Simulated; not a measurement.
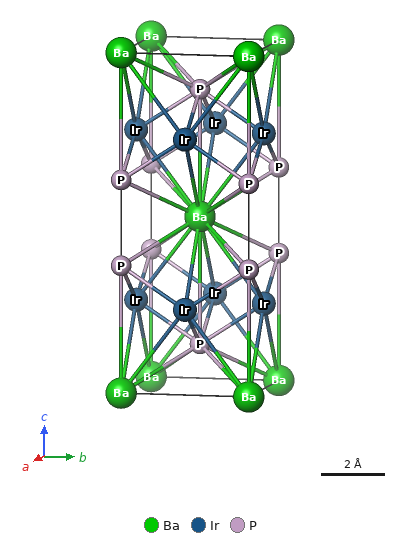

**Figure 1.** The structure as given in the input (ball-and-stick view of the cell 2 times as large as that of the calculation, set on its symmetry axes, seen slightly off an axis). An atom can appear more than once, as a periodic image.

Geometry relaxation, with input and output: BaIr₂P₂ (part 1 of 2)

- system: BaIr₂P₂ (I4/mmm, 5 atoms in the cell)
- method: DFT PBE, scalar-relativistic, plane waves, PAW, no spin polarisation

### The input
```yaml
crystal:
  lattice:
    - [-2.106242685, 2.106242685, 5.5158533682]
    - [2.106242685, -2.106242685, 5.5158533682]
    - [2.106242685, 2.106242685, -5.5158533682]
  atoms:
    - { symbol: Ba, position: [0.0, 0.0, 0.0] }
    - { symbol: Ir, position: [0.75, 0.25, 0.5] }
    - { symbol: Ir, position: [0.25, 0.75, 0.5] }
    - { symbol: P, position: [0.374, 0.374, 0.0] }
    - { symbol: P, position: [0.626, 0.626, 0.0] }
basis:
  ecutwfc: 420
  ecutrho_ratio: 4
kpoints:
  mp_grid: { grid: [10, 10, 10] }
hamiltonian:
  xc: pbe
scf:
  occupations: { method: gaussian, width: 0.05 }
output:
  forces: true
  stress: true
  eigenvalues: true
relax:
  f_tol: 0.02
  max_steps: 40
  cell: { stress_tol: 0.2, fix: [volume] }
```

Command:
```bash
dft run input.yaml --threads 8 --pin off --max-ram 15360MiB --backend cpu --events-out ev --progress --plain --runs-dir out
```

### What the program printed
```
basis.fft_grid_basis auto: the FFT boxes are laid along the combinations [[1, 0, 1], [0, 1, 1], [0, 0, 1]] of the cell's own vectors, 4.212, 4.212 and 6.269 Å long. The dense box has 30×30×45 points. Along the cell's own vectors, as sized, it would have 45×45×45, 2.25 times as many. Of the 16 symmetry operations that the crystal satisfies within crystal.symmetry.tolerance (time reversal apart; of a slab, those that keep its plane) the dense box along the cell's own vectors carries 16, and the one as laid loses 12 of those. basis.fft_grid_basis: typed keeps the cell's own vectors: state it where this run's energies or levels are differenced outside the engine with another run's, or held beside a run that keeps those vectors.
Engine: dft, x86_64-unknown-linux-gnu
Pseudopotentials: kind: paw
Pseudopotential: Ba, paw, valence charge 10, recommended cutoff 420 eV (normal), Ba.paw
Pseudopotential: Ir, paw, valence charge 17, recommended cutoff 420 eV (normal), Ir.paw
Pseudopotential: P, paw, valence charge 5, recommended cutoff 420 eV (normal), P.paw
Functional definition: PBE
  parameter kappa = 0.804
  parameter beta = 0.06672455060314922
  exchange = pbe_x(kappa = kappa, mu = beta*pi^2/3)
  correlation = pbe_c(beta = beta)
Crystal: 5 atoms, lattice volume = 97.879 Å³
Basis set: ecut = 420 eV, 1911 PW (Γ), FFT grids on a1+a3, a2+a3, a3, exchange–correlation on 60×60×90 points (8 copies of the dense FFT grid, shifted against one another)
Bands: 33, of which v1, the nominal top of the filled ones, is band 27 counted from 1 (26 counted from 0)
Symmetry: 16 space group operations
Space group: I4/mmm (ITA 139), of the structure as read, at distance tolerance 4.6e-5 Å
k-points: 102 of 1000
Non-local potential: Ba, projectors of the file, l = 0: 3, l = 1: 2, l = 2: 2, l = 3: 2
Non-local potential: Ir, projectors of the file, l = 0: 3, l = 1: 2, l = 2: 2, l = 3: 1
Non-local potential: P, projectors of the file, l = 0: 2, l = 1: 2, l = 2: 2
PAW form: soft (Blöchl's): semilocal exchange-correlation on the pseudo side does not see the compensation charge
PAW one-centre angular grid: Ba, 194 points (default); XC on 64 Gauss nodes
PAW one-centre angular grid: Ir, 590 points (default); XC on 64 Gauss nodes
PAW one-centre angular grid: P, 110 points (default); XC on 64 Gauss nodes
Initial density: superposition of atomic densities (neutral atoms: chi_scale 0, normalization atom), corrected by the library's trained network
Initial wavefunctions: pseudopotential atomic-orbital guess
Functional: x = pbe(κ = 0.804, μ = 0.2195149727645171), c = pbe(β = 0.06672455060314922)
SCF iter   1: F=—  HF=-31334.555554 eV  |F-HF|=—  |Δ(HF+E_count)|=         —  Δρ=2.78e-3  dr2=3.65e-3  ethr=1.77e-3  ⟨swp⟩=7.8  Hψ=16015  notcnv=0
preconditioner: auto → Kerker (q_TF=auto, 2.471 Å⁻¹)  [metal: Δε(μ)=0.010 eV  Ē_g=8.047 eV  σ=0.050 eV  W_gap=0.12  n_scr=32 (ndim 8)  ℏωp=22.5 eV  f_vac=0.000  D(μ)=3.45/eV (n_scr^D=32)]
SCF iter   2: F=—  HF=-31334.555288 eV  |F-HF|=—  |Δ(HF+E_count)|=   2.66e-4  Δρ=1.49e-3  dr2=1.03e-3  ethr=6.75e-6  ⟨swp⟩=2.5  Hψ=7219  notcnv=0  defer=28
SCF iter   3: F=—  HF=-31334.555543 eV  |F-HF|=—  |Δ(HF+E_count)|=   2.55e-4  Δρ=3.02e-4  dr2=8.16e-5  ethr=1.91e-6  ⟨swp⟩=2.3  Hψ=5345  notcnv=0  defer=28
SCF iter   4: F=—  HF=-31334.555554 eV  |F-HF|=—  |Δ(HF+E_count)|=   1.09e-5  Δρ=9.22e-5  dr2=1.06e-5  ethr=1.51e-7  ⟨swp⟩=2.4  Hψ=5725  notcnv=0  defer=28
SCF iter   5: F=—  HF=-31334.555553 eV  |F-HF|=—  |Δ(HF+E_count)|=   3.88e-7  Δρ=1.82e-5  dr2=5.48e-7  ethr=1.96e-8  ⟨swp⟩=2.1  Hψ=5022  notcnv=0  defer=28
SCF iter   6: F=-31334.555553 eV  HF=-31334.555553 eV  |F-HF|=2.68e-8  |Δ(HF+E_count)|=   3.75e-8  Δρ=4.51e-6  dr2=4.79e-8  ethr=1.85e-10  ⟨swp⟩=10.8  Hψ=17957  notcnv=0
SCF 1 converged in 6 iterations: F = -31334.555553 eV  dr2 = 4.79e-8
  greatest PAW one-centre occupation: 1.000 electrons in one spin orbital (limit 2), on the Ir atom at site 2 (counted from 0), in its partial waves of l = 0
relax step   1: F+E_penalty+E_count = -31334.55555334 eV  Δ(F+E_penalty+E_count) = +0.000e0 eV  max|allowed force component| = 2.449e0 eV/Å  Δτ_max = 0.0000 Å  P = -6.908 GPa  Ω = 97.879 Å³  fix = [volume]  reactions: volume -6.908 GPa  (6 SCF iters, dr2 threshold 1.00e-7 eV, accepted)
Basis set: ecut = 420 eV, 1919 PW (Γ), FFT grids on a1+a3, a2+a3, a3, exchange–correlation on 60×60×90 points (8 copies of the dense FFT grid, shifted against one another)
Initial density: handed on by an earlier stage of this run
Initial wavefunctions: those handed on with the density
iter 1 solved again at ethr=4.49e-4 eV; its pass at ethr=3.10e-3 eV (dr2=2.42e-1 eV) is discarded
SCF iter   1: F=—  HF=-31335.540640 eV  |F-HF|=—  |Δ(HF+E_count)|=         —  Δρ=1.22e-2  dr2=2.43e-1  ethr=4.49e-4  ⟨swp⟩=2.0  Hψ=23611  notcnv=0
preconditioner: auto → Kerker (q_TF=auto, 2.471 Å⁻¹)  [metal: Δε(μ)=0.020 eV  Ē_g=8.483 eV  σ=0.050 eV  W_gap=0.22  n_scr=32 (ndim 8)  ℏωp=22.5 eV  f_vac=0.000  D(μ)=2.26/eV (n_scr^D=10)]
SCF iter   2: F=—  HF=-31335.504631 eV  |F-HF|=—  |Δ(HF+E_count)|=   3.60e-2  Δρ=7.14e-3  dr2=9.42e-2  ethr=4.49e-4  ⟨swp⟩=2.0  Hψ=4286  notcnv=0
SCF iter   3: F=—  HF=-31335.485432 eV  |F-HF|=—  |Δ(HF+E_count)|=   1.92e-2  Δρ=1.60e-3  dr2=3.05e-3  ethr=1.74e-4  ⟨swp⟩=3.0  Hψ=6320  notcnv=0
SCF iter   4: F=—  HF=-31335.485170 eV  |F-HF|=—  |Δ(HF+E_count)|=   2.63e-4  Δρ=1.03e-3  dr2=2.21e-3  ethr=5.65e-6  ⟨swp⟩=2.2  Hψ=6134  notcnv=0
SCF iter   5: F=—  HF=-31335.484825 eV  |F-HF|=—  |Δ(HF+E_count)|=   3.45e-4  Δρ=3.38e-4  dr2=3.54e-4  ethr=4.10e-6  ⟨swp⟩=1.9  Hψ=4221  notcnv=0
SCF iter   6: F=—  HF=-31335.484771 eV  |F-HF|=—  |Δ(HF+E_count)|=   5.36e-5  Δρ=1.20e-4  dr2=3.93e-5  ethr=6.56e-7  ⟨swp⟩=2.0  Hψ=5743  notcnv=0
SCF iter   7: F=—  HF=-31335.484765 eV  |F-HF|=—  |Δ(HF+E_count)|=   6.51e-6  Δρ=2.79e-5  dr2=2.01e-6  ethr=7.28e-8  ⟨swp⟩=2.0  Hψ=5845  notcnv=0
SCF iter   8: F=-31335.484764 eV  HF=-31335.484764 eV  |F-HF|=1.86e-8  |Δ(HF+E_count)|=   2.97e-7  Δρ=3.28e-6  dr2=3.20e-8  ethr=9.26e-10  ⟨swp⟩=8.9  Hψ=18446  notcnv=0
SCF 2 converged in 8 iterations: F = -31335.484764 eV  dr2 = 3.20e-8
relax step   2: F+E_penalty+E_count = -31335.48476427 eV  Δ(F+E_penalty+E_count) = -9.292e-1 eV  max|allowed force component| = 3.364e-1 eV/Å  Δτ_max = 0.1767 Å  P = -0.968 GPa  Ω = 97.879 Å³  energy of the carried Pulay correction = +8.584e-16 eV  fix = [volume]  reactions: volume -0.968 GPa  (8 SCF iters, dr2 threshold 5.00e-7 eV, accepted)
Basis set: ecut = 420 eV, 1921 PW (Γ), FFT grids on a1+a3, a2+a3, a3, exchange–correlation on 60×60×90 points (8 copies of the dense FFT grid, shifted against one another)
iter 1 solved again at ethr=6.59e-5 eV; its pass at ethr=3.10e-3 eV (dr2=3.56e-2 eV) is discarded
SCF iter   1: F=—  HF=-31335.767166 eV  |F-HF|=—  |Δ(HF+E_count)|=         —  Δρ=4.82e-3  dr2=3.68e-2  ethr=6.59e-5  ⟨swp⟩=2.9  Hψ=25086  notcnv=0
preconditioner: auto → Kerker (q_TF=auto, 2.471 Å⁻¹)  [metal: Δε(μ)=0.017 eV  Ē_g=8.683 eV  σ=0.050 eV  W_gap=0.19  n_scr=32 (ndim 8)  ℏωp=22.5 eV  f_vac=0.000  D(μ)=2.70/eV (n_scr^D=24)]
SCF iter   2: F=—  HF=-31335.760408 eV  |F-HF|=—  |Δ(HF+E_count)|=   6.76e-3  Δρ=3.10e-3  dr2=1.78e-2  ethr=6.59e-5  ⟨swp⟩=1.2  Hψ=3436  notcnv=0
SCF iter   3: F=—  HF=-31335.755889 eV  |F-HF|=—  |Δ(HF+E_count)|=   4.52e-3  Δρ=9.30e-4  dr2=8.44e-4  ethr=3.30e-5  ⟨swp⟩=2.7  Hψ=6111  notcnv=0
SCF iter   4: F=—  HF=-31335.755807 eV  |F-HF|=—  |Δ(HF+E_count)|=   8.25e-5  Δρ=3.21e-4  dr2=2.93e-4  ethr=1.56e-6  ⟨swp⟩=2.1  Hψ=6082  notcnv=0
SCF iter   5: F=—  HF=-31335.755741 eV  |F-HF|=—  |Δ(HF+E_count)|=   6.57e-5  Δρ=1.21e-4  dr2=4.80e-5  ethr=5.42e-7  ⟨swp⟩=2.1  Hψ=5956  notcnv=0
SCF iter   6: F=—  HF=-31335.755729 eV  |F-HF|=—  |Δ(HF+E_count)|=   1.19e-5  Δρ=3.59e-5  dr2=3.35e-6  ethr=8.89e-8  ⟨swp⟩=2.1  Hψ=5953  notcnv=0
SCF iter   7: F=-31335.755728 eV  HF=-31335.755728 eV  |F-HF|=6.30e-8  |Δ(HF+E_count)|=   9.33e-7  Δρ=5.00e-6  dr2=9.04e-8  ethr=9.26e-10  ⟨swp⟩=7.6  Hψ=21535  notcnv=0
SCF 3 converged in 7 iterations: F = -31335.755728 eV  dr2 = 9.04e-8
relax step   3: F+E_penalty+E_count = -31335.75572828 eV  Δ(F+E_penalty+E_count) = -2.710e-1 eV  max|allowed force component| = 2.094e-1 eV/Å  Δτ_max = 0.0452 Å  P = +1.986 GPa  Ω = 97.879 Å³  energy of the carried Pulay correction = -9.399e-18 eV  fix = [volume]  reactions: volume +1.986 GPa  (7 SCF iters, dr2 threshold 5.00e-7 eV, accepted)
Basis set: ecut = 420 eV, 1937 PW (Γ), FFT grids on a1+a3, a2+a3, a3, exchange–correlation on 60×60×90 points (8 copies of the dense FFT grid, shifted against one another)
iter 1 solved again at ethr=2.22e-5 eV; its pass at ethr=3.10e-3 eV (dr2=1.20e-2 eV) is discarded
SCF iter   1: F=—  HF=-31335.804471 eV  |F-HF|=—  |Δ(HF+E_count)|=         —  Δρ=3.19e-3  dr2=1.25e-2  ethr=2.22e-5  ⟨swp⟩=3.9  Hψ=25583  notcnv=0
preconditioner: auto → Kerker (q_TF=auto, 2.471 Å⁻¹)  [metal: Δε(μ)=0.021 eV  Ē_g=8.702 eV  σ=0.050 eV  W_gap=0.23  n_scr=32 (ndim 8)  ℏωp=22.5 eV  f_vac=0.000  D(μ)=3.28/eV (n_scr^D=32)]
SCF iter   2: F=—  HF=-31335.801929 eV  |F-HF|=—  |Δ(HF+E_count)|=   2.54e-3  Δρ=1.91e-3  dr2=5.53e-3  ethr=2.22e-5  ⟨swp⟩=1.1  Hψ=3403  notcnv=0
SCF iter   3: F=—  HF=-31335.800442 eV  |F-HF|=—  |Δ(HF+E_count)|=   1.49e-3  Δρ=5.92e-4  dr2=3.21e-4  ethr=1.02e-5  ⟨swp⟩=2.1  Hψ=5645  notcnv=0
SCF iter   4: F=—  HF=-31335.800432 eV  |F-HF|=—  |Δ(HF+E_count)|=   9.98e-6  Δρ=2.93e-4  dr2=1.31e-4  ethr=5.95e-7  ⟨swp⟩=2.6  Hψ=6484  notcnv=0
SCF iter   5: F=—  HF=-31335.800399 eV  |F-HF|=—  |Δ(HF+E_count)|=   3.38e-5  Δρ=9.39e-5  dr2=1.70e-5  ethr=2.43e-7  ⟨swp⟩=2.0  Hψ=5985  notcnv=0
SCF iter   6: F=—  HF=-31335.800394 eV  |F-HF|=—  |Δ(HF+E_count)|=   4.82e-6  Δρ=1.55e-5  dr2=9.23e-7  ethr=3.15e-8  ⟨swp⟩=2.1  Hψ=6110  notcnv=0
SCF iter   7: F=-31335.800393 eV  HF=-31335.800394 eV  |F-HF|=1.55e-7  |Δ(HF+E_count)|=   9.04e-8  Δρ=7.73e-6  dr2=1.79e-7  ethr=9.26e-10  ⟨swp⟩=10.2  Hψ=20229  notcnv=0
SCF 4 converged in 7 iterations: F = -31335.800393 eV  dr2 = 1.79e-7
relax step   4: F+E_penalty+E_count = -31335.80039350 eV  Δ(F+E_penalty+E_count) = -4.467e-2 eV  max|allowed force component| = 1.540e-1 eV/Å  Δτ_max = 0.0043 Å  P = +2.621 GPa  Ω = 97.879 Å³  energy of the carried Pulay correction = +6.266e-18 eV  fix = [volume]  reactions: volume +2.621 GPa  (7 SCF iters, dr2 threshold 5.00e-7 eV, accepted)
iter 1 solved again at ethr=5.19e-7 eV; its pass at ethr=3.10e-3 eV (dr2=2.80e-4 eV) is discarded
SCF iter   1: F=—  HF=-31335.802602 eV  |F-HF|=—  |Δ(HF+E_count)|=         —  Δρ=6.43e-4  dr2=4.39e-4  ethr=5.19e-7  ⟨swp⟩=3.3  Hψ=20990  notcnv=0
preconditioner: auto → Kerker (q_TF=auto, 2.471 Å⁻¹)  [metal: Δε(μ)=0.019 eV  Ē_g=8.716 eV  σ=0.050 eV  W_gap=0.21  n_scr=32 (ndim 8)  ℏωp=22.5 eV  f_vac=0.000  D(μ)=3.48/eV (n_scr^D=32)]
SCF iter   2: F=—  HF=-31335.802531 eV  |F-HF|=—  |Δ(HF+E_count)|=   7.05e-5  Δρ=3.49e-4  dr2=1.54e-4  ethr=5.19e-7  ⟨swp⟩=1.5  Hψ=4282  notcnv=0
SCF iter   3: F=—  HF=-31335.802497 eV  |F-HF|=—  |Δ(HF+E_count)|=   3.39e-5  Δρ=6.89e-5  dr2=4.20e-6  ethr=2.86e-7  ⟨swp⟩=2.1  Hψ=5677  notcnv=0
SCF iter   4: F=—  HF=-31335.802496 eV  |F-HF|=—  |Δ(HF+E_count)|=   8.21e-7  Δρ=3.41e-5  dr2=1.61e-6  ethr=7.77e-9  ⟨swp⟩=2.9  Hψ=6689  notcnv=0
iter 5 did not close the SCF: its close was put off for the readings that it lacked (scf_convergence_deferred on its scf_iter line)
SCF iter   5: F=-31335.802496 eV  HF=-31335.802496 eV  |F-HF|=1.74e-9  |Δ(HF+E_count)|=   3.43e-7  Δρ=5.84e-6  dr2=4.87e-8  ethr=2.98e-9  ⟨swp⟩=2.1  Hψ=6046  notcnv=0
SCF iter   6: F=-31335.802496 eV  HF=-31335.802496 eV  |F-HF|=4.32e-9  |Δ(HF+E_count)|=   5.81e-9  Δρ=2.09e-6  dr2=8.99e-9  ethr=9.02e-11  ⟨swp⟩=5.2  Hψ=17140  notcnv=0
SCF 5 converged in 6 iterations: F = -31335.802496 eV  dr2 = 8.99e-9
relax step   5: F+E_penalty+E_count = -31335.80249593 eV  Δ(F+E_penalty+E_count) = -2.102e-3 eV  max|allowed force component| = 3.331e-2 eV/Å  Δτ_max = 0.0068 Å  P = +2.867 GPa  Ω = 97.879 Å³  energy of the carried Pulay correction = -9.399e-18 eV  fix = [volume]  reactions: volume +2.867 GPa  (6 SCF iters, dr2 threshold 5.00e-7 eV, accepted)
Basis set: ecut = 420 eV, 1929 PW (Γ), FFT grids on a1+a3, a2+a3, a3, exchange–correlation on 60×60×90 points (8 copies of the dense FFT grid, shifted against one another)
iter 1 solved again at ethr=3.09e-8 eV; its pass at ethr=3.10e-3 eV (dr2=1.67e-5 eV) is discarded
SCF iter   1: F=—  HF=-31335.802548 eV  |F-HF|=—  |Δ(HF+E_count)|=         —  Δρ=1.05e-4  dr2=1.56e-5  ethr=3.09e-8  ⟨swp⟩=3.0  Hψ=19610  notcnv=0
preconditioner: auto → Kerker (q_TF=auto, 2.471 Å⁻¹)  [metal: Δε(μ)=0.018 eV  Ē_g=8.712 eV  σ=0.050 eV  W_gap=0.20  n_scr=32 (ndim 8)  ℏωp=22.5 eV  f_vac=0.000  D(μ)=3.46/eV (n_scr^D=32)]
SCF iter   2: F=—  HF=-31335.802552 eV  |F-HF|=—  |Δ(HF+E_count)|=   4.29e-6  Δρ=6.25e-5  dr2=6.58e-6  ethr=2.88e-8  ⟨swp⟩=1.2  Hψ=3390  notcnv=0
SCF iter   3: F=—  HF=-31335.802551 eV  |F-HF|=—  |Δ(HF+E_count)|=   1.34e-6  Δρ=1.39e-5  dr2=2.57e-7  ethr=1.22e-8  ⟨swp⟩=2.0  Hψ=5864  notcnv=0
SCF iter   4: F=—  HF=-31335.802551 eV  |F-HF|=—  |Δ(HF+E_count)|=   4.76e-8  Δρ=6.33e-6  dr2=1.19e-7  ethr=4.77e-10  ⟨swp⟩=2.6  Hψ=6179  notcnv=0
iter 5 did not close the SCF: its close was put off for the readings that it lacked (scf_convergence_deferred on its scf_iter line)
SCF iter   5: F=-31335.802551 eV  HF=-31335.802551 eV  |F-HF|=4.14e-9  |Δ(HF+E_count)|=   2.54e-8  Δρ=1.34e-6  dr2=6.78e-9  ethr=2.21e-10  ⟨swp⟩=2.1  Hψ=5947  notcnv=0
SCF iter   6: F=-31335.802551 eV  HF=-31335.802551 eV  |F-HF|=4.26e-10  |Δ(HF+E_count)|=   1.20e-9  Δρ=4.75e-7  dr2=5.51e-10  ethr=1.25e-11  ⟨swp⟩=4.9  Hψ=17015  notcnv=0
SCF 6 converged in 6 iterations: F = -31335.802551 eV  dr2 = 5.51e-10
relax step   6: F+E_penalty+E_count = -31335.80255068 eV  Δ(F+E_penalty+E_count) = -5.475e-5 eV  max|allowed force component| = 3.793e-3 eV/Å  Δτ_max = 0.0017 Å  P = +2.767 GPa  Ω = 97.879 Å³  energy of the carried Pulay correction = -9.399e-18 eV  fix = [volume]  reactions: volume +2.767 GPa  (6 SCF iters, dr2 threshold 6.94e-8 eV, accepted)
Basis set: ecut = 420 eV, 1929 PW (Γ), FFT grids on a1+a3, a2+a3, a3, exchange–correlation on 54×54×96 points (8 copies of the dense FFT grid, shifted against one another)
Initial wavefunctions: pseudopotential atomic-orbital guess (no wavefunctions were taken with the density)
iter 1 solved again at ethr=7.00e-7 eV; its pass at ethr=3.10e-3 eV (dr2=3.78e-4 eV) is discarded
SCF iter   1: F=—  HF=-31335.809856 eV  |F-HF|=—  |Δ(HF+E_count)|=         —  Δρ=5.88e-4  dr2=3.11e-5  ethr=7.00e-7  ⟨swp⟩=3.4  Hψ=26053  notcnv=0
SCF iter   2: F=—  HF=-31335.810473 eV  |F-HF|=—  |Δ(HF+E_count)|=   6.16e-4  Δρ=3.03e-4  dr2=7.45e-6  ethr=5.76e-8  ⟨swp⟩=2.7  Hψ=6163  notcnv=0
SCF iter   3: F=—  HF=-31335.810679 eV  |F-HF|=—  |Δ(HF+E_count)|=   2.07e-4  Δρ=2.04e-5  dr2=5.62e-8  ethr=1.38e-8  ⟨swp⟩=2.0  Hψ=6125  notcnv=0
SCF iter   4: F=—  HF=-31335.810677 eV  |F-HF|=—  |Δ(HF+E_count)|=   2.80e-6  Δρ=2.31e-6  dr2=3.12e-9  ethr=1.04e-10  ⟨swp⟩=2.3  Hψ=6198  notcnv=0
iter 5 did not close the SCF: its close was put off for the readings that it lacked (scf_convergence_deferred on its scf_iter line)
SCF iter   5: F=-31335.810677 eV  HF=-31335.810677 eV  |F-HF|=1.64e-10  |Δ(HF+E_count)|=   5.32e-9  Δρ=3.01e-7  dr2=2.28e-10  ethr=5.78e-12  ⟨swp⟩=2.1  Hψ=5738  notcnv=0
SCF iter   6: F=-31335.810677 eV  HF=-31335.810677 eV  |F-HF|=2.18e-11  |Δ(HF+E_count)|=  1.82e-11  Δρ=9.30e-8  dr2=2.46e-11  ethr=1.00e-12  ⟨swp⟩=5.1  Hψ=15063  notcnv=0
SCF 7 converged in 6 iterations: F = -31335.810677 eV  dr2 = 2.46e-11
relax step   7: F+E_penalty+E_count = -31335.81067659 eV  Δ(F+E_penalty+E_count) = -8.126e-3 eV  max|allowed force component| = 4.824e-3 eV/Å  Δτ_max = 0.0000 Å  P = +2.969 GPa  Ω = 97.879 Å³  fix = [volume]  reactions: volume +2.969 GPa  stress off target by 3.44e-1 GPa on what of the cell is left free  SCF on the basis re-selected at this cell (its energy is not comparable with the rows above)  (6 SCF iters)
basis re-selected at this cell: Δ(F+E_penalty+E_count) = -8.126e-3 eV, ΔP = +0.202 GPa vs the last step (what re-selecting the basis moved, of the pressure what is left beyond the Pulay correction that the steps carried, after the strain that the cell walked since its last selection, with what the two solves' SCF thresholds leave and, on support functions, any second-order correction that the steps lacked; it is no measure of the basis error at this ecutwfc). The dense FFT grid was sized anew with the basis: this SCF ran on 27×27×48 points, the steps before it on 30×30×45, so part of this shift can come from that change (see relax.cell in the input reference). This SCF's stress stands 3.44e-1 GPa from its target on what of the cell is left free (relax.cell.stress_tol is 2.00e-1 GPa) and its largest allowed force component is 4.82e-3 eV/Å (relax.f_tol is 2.00e-2 eV/Å): not within both, so this SCF does not close the relaxation
Basis set: ecut = 420 eV, 1937 PW (Γ), FFT grids on a1+a3, a2+a3, a3, exchange–correlation on 54×54×96 points (8 copies of the dense FFT grid, shifted against one another)
iter 1 solved again at ethr=1.18e-7 eV; its pass at ethr=3.10e-3 eV (dr2=6.39e-5 eV) is discarded
```

Timing: the PBE fixed-volume relaxation behind this (5 atoms in its input) took 20 s on 8 threads of AMD EPYC 7R43 (Zen 3), with a peak memory of 0.74 GiB. The host was shared, and the program was a development build.
